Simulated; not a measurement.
**Energy of CoO along an even scaling of the cell**

System: CoO (2 atoms in the cell).
Method: Kohn-Sham DFT of a periodic cell, PBE, built-in PAW, spin-polarised.

The 5 runs differ only in the geometry, by an even scaling of the cell at fixed fractional positions. The structure was built on a prototype by a generator; it need not be a known phase.

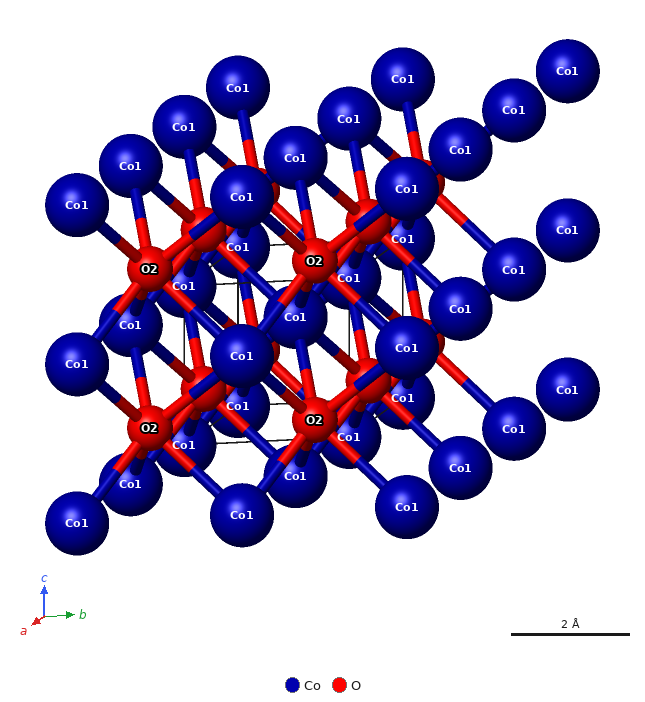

Figure 1. The structure of run 3 (ball-and-stick view of the cell of the calculation, repeated 3 × 2 × 2, seen slightly off an axis; atoms are numbered from 1 in the order of the input).

## Input of run 3
```yaml
crystal:
  lattice:
    - [2.8752156702, 0.0, 0.0]
    - [-1.4376078301, 2.4900098078, 0.0]
    - [0.0, 0.0, 2.8060680384]
  atoms:
    - { symbol: Co, position: [0.0, 0.0, 0.0], spin: 2.0 }
    - { symbol: O, position: [0.6666666667, 0.3333333333, 0.5] }
hamiltonian:
  xc: pbe
  pseudopotentials: { kind: paw }
magnetization:
  spin_polarized: true
kpoints:
  mp_grid: { grid: [11, 11, 10] }
scf:
  occupations: { method: fermi_dirac, width: 0.05 }
output:
  forces: true
  stress: true
  eigenvalues: true
```

Command:
```bash
dft run input.yaml --threads 2 --pin off --max-ram 5632MiB --backend cpu --events-out ev --progress --plain --runs-dir out
```

Run 4 differs from it as follows:
```diff
-    - [2.8752156702, 0.0, 0.0]
-    - [-1.4376078301, 2.4900098078, 0.0]
-    - [0.0, 0.0, 2.8060680384]
+    - [2.893886425, 0.0, 0.0]
+    - [-1.4469432074, 2.5061791557, 0.0]
+    - [0.0, 0.0, 2.82428977]
```

## Results, with one run withheld

| run | volume per atom (Å³) | free energy per atom, from the lowest run given (meV) | pressure (GPa) |
| --- | --- | --- | --- |
| 1 | 9.257 | 0.00 | 3.14 |
| 2 | 9.848 | 9.74 | −7.78 |
| 3 | 10.045 | 21.09 | −10.65 |
| 4 | 10.242 | ? | ? |
| 5 | 10.439 | 53.44 | −15.49 |

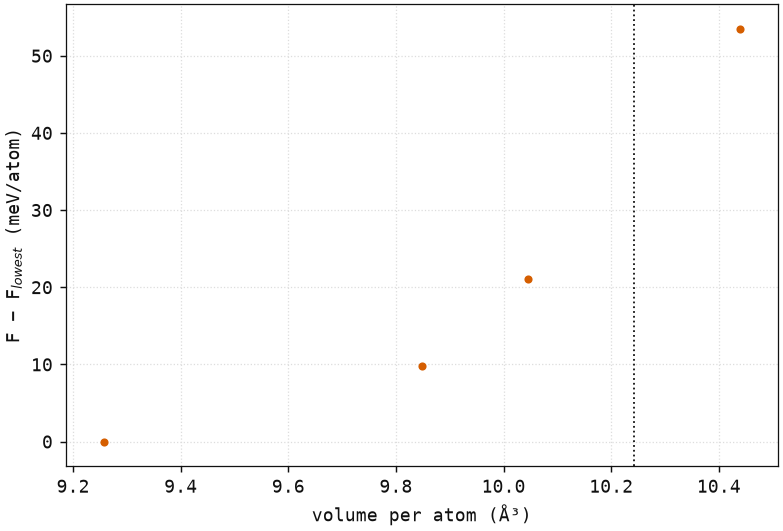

Figure 2. Free energy per atom of the runs given; the dotted line marks run 4.

Fit the runs given and predict run 4.

A quadratic polynomial in V^(−2/3) (the Birch–Murnaghan form), fitted to the 4 runs given, misses them by at most 0.03 meV per atom. With x = V^(−2/3) − 0.21716 Å⁻², it reads F = 11.44 − 3509 x + 2.4059e+05 x² (meV per atom). At run 4 it gives 35.74 meV per atom, and the run itself gives 35.79. The slope of the fit gives a pressure −dF/dV of −13.21 GPa there, and the run prints −13.21 GPa. The fit has its minimum at 9.404 Å³ per atom, where V d²F/dV² gives 184 GPa. Cell shape and fractional positions are held, so this is the stiffness under even scaling; the relaxed bulk modulus wasn't computed.

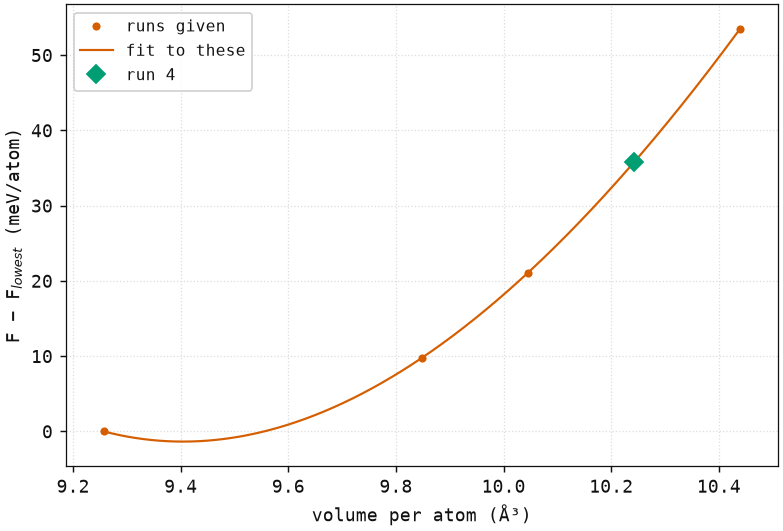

Figure 3. The fit and the withheld run.

## Output, shortened to warnings, some set-up lines, iterations and results (run 4)
```
Basis set: ecut = 420 eV, 405 PW (Γ), exchange–correlation on 40×40×40 points (8 copies of the dense FFT grid, shifted against one another)
Symmetry: 12 space group operations
k-points: 96 of 1210 (time reversal used)
Initial density: superposition of atomic densities (chi_scale 0.1, normalization cell, long waves kept (reshape's long-wave potential 0.00 eV rms))
[...]
SCF iter   1: F=—  HF=-5690.980789 eV  |F-HF|=—  |Δ(HF+E_count)|=         —  Δρ=1.24e-1 (↑1.06e-1 ↓1.24e-1)  dr2=8.91e0  dr2_m=3.92e-2  M=1.883 μB ∫|m|=1.888 μB  β_m=0.30  …
SCF iter   2: F=—  HF=-5691.845076 eV  |F-HF|=—  |Δ(HF+E_count)|=   8.64e-1  Δρ=1.06e-1 (↑1.06e-1 ↓9.74e-2)  dr2=2.60e-1  dr2_m=1.85e0  M=2.986 μB ∫|m|=2.999 μB  β_m=0.31  …
SCF iter   3: F=—  HF=-5691.442295 eV  |F-HF|=—  |Δ(HF+E_count)|=         —  Δρ=7.10e-2 (↑6.42e-2 ↓7.10e-2)  dr2=3.04e-1  dr2_m=7.84e-1  M=2.966 μB ∫|m|=2.992 μB  β_m=0.31  …
SCF iter   4: F=—  HF=-5691.483527 eV  |F-HF|=—  |Δ(HF+E_count)|=   4.12e-2  Δρ=6.10e-2 (↑4.55e-2 ↓6.10e-2)  dr2=4.34e-2  dr2_m=5.01e-1  M=3.001 μB ∫|m|=3.034 μB  β_m=0.58  …
SCF iter   5: F=—  HF=-5691.845120 eV  |F-HF|=—  |Δ(HF+E_count)|=   3.62e-1  Δρ=3.05e-2 (↑3.05e-2 ↓1.45e-2)  dr2=9.18e-2  dr2_m=7.37e-2  M=3.000 μB ∫|m|=3.042 μB  β_m=0.65  …
[... 5 lines ...]
SCF iter  11: F=—  HF=-5691.921280 eV  |F-HF|=—  |Δ(HF+E_count)|=   8.94e-6  Δρ=1.08e-4 (↑3.58e-5 ↓1.08e-4)  dr2=2.80e-6  dr2_m=4.00e-7  M=3.000 μB ∫|m|=3.053 μB  β_m=0.97  …
SCF iter  12: F=—  HF=-5691.921280 eV  |F-HF|=—  |Δ(HF+E_count)|=   1.40e-7  Δρ=4.08e-5 (↑1.81e-5 ↓4.08e-5)  dr2=5.76e-7  dr2_m=3.83e-8  M=3.000 μB ∫|m|=3.053 μB  β_m=0.84  …
SCF iter  13: F=—  HF=-5691.921280 eV  |F-HF|=—  |Δ(HF+E_count)|=   6.56e-8  Δρ=1.38e-5 (↑6.19e-6 ↓1.38e-5)  dr2=7.83e-8  dr2_m=3.43e-9  M=3.000 μB ∫|m|=3.053 μB  β_m=0.92  …
SCF iter  14: F=-5691.921280 eV  HF=-5691.921280 eV  |F-HF|=9.50e-9  |Δ(HF+E_count)|=   3.03e-9  Δρ=5.72e-6 (↑2.06e-6 ↓5.72e-6)  dr2=1.09e-8  dr2_m=7.18e-10  M=3.000 μB …
SCF 1 converged in 14 iterations: F = -5691.921280 eV  dr2 = 1.09e-8
the search or the solves at the SCF's close seem to have found levels that the self-consistency loop had missed (the run counts 2). By its estimate they hold under 1e-12 electrons; where the run keeps them, the occupations were computed again with them
SCF converged after 14 iterations
Magnetization: 3.0000 μB (13.0000 up, 10.0000 down)
Absolute magnetization: 3.0531 μB (∫|ρ↑−ρ↓|, with the PAW one-centre terms)
Spin contamination: 0.0120 ħ² per cell (⟨S²⟩ above its minimum at these occupations)
Per-site moments (μB) at R_I (Å): [(2.525350158225347, 0.9023930728428022), (0.4082856384303217, 0.9023930728428022)]
Free energy (F): -5691.921280 eV
Harris-Foulkes:  -5691.921280 eV  (|F-HF|=9.50e-9)
Internal energy: -5691.892148 eV  (E = F + TS)
E sigma→0 (E₀):  -5691.906714 eV
Entropy (-TS):   -0.029132 eV (-14.566 meV/atom)
Fermi energy:    12.712871 eV
--- Per-component energies (eV) ---
  E_band       = -332.402398
  E_kinetic    = 614.896005
  E_local      = -3538.503985  (includes V_loc(G=0)·N_el)
  E_nonlocal   = 511.854558
  E_hartree    = 1449.260255
  E_xc         = -228.029847
  E_vxc        = -292.979282  (∫ρ·V_xc dr)
  E_paw        = -1675.235728  (= ΣΔE_a)
  E_vpaw       = -526.189049  (= ΣTr[D̂ρ^β])
  E_aug_tail   = 0.002385  (compensation charges beyond the density's cutoff)
  E_ewald      = -2826.135790
  E_smearing   = -0.029132  (= −TS)
  E_closure    = 0.000000  (closes the sum)
  Σ components = -5691.921280   (vs F -5691.921280, Δ=0.00e0)
--- Forces (eV/Å), atoms counted from 1 ---
  atom   1  Co     0.00000000    -0.00000000     0.00000000
  atom   2  O     -0.00000000    -0.00000000     0.00000000
  max |Σ_I F_I| component: 3.70e-17 eV/Å
--- Stress (GPa, compression-positive) ---
      -11.256819       0.000000       0.000000
        0.000000     -11.256819       0.000000
        0.000000       0.000000     -17.107594
  P = ⅓ Tr σ = -13.2071 GPa (-132.071 kbar)
```
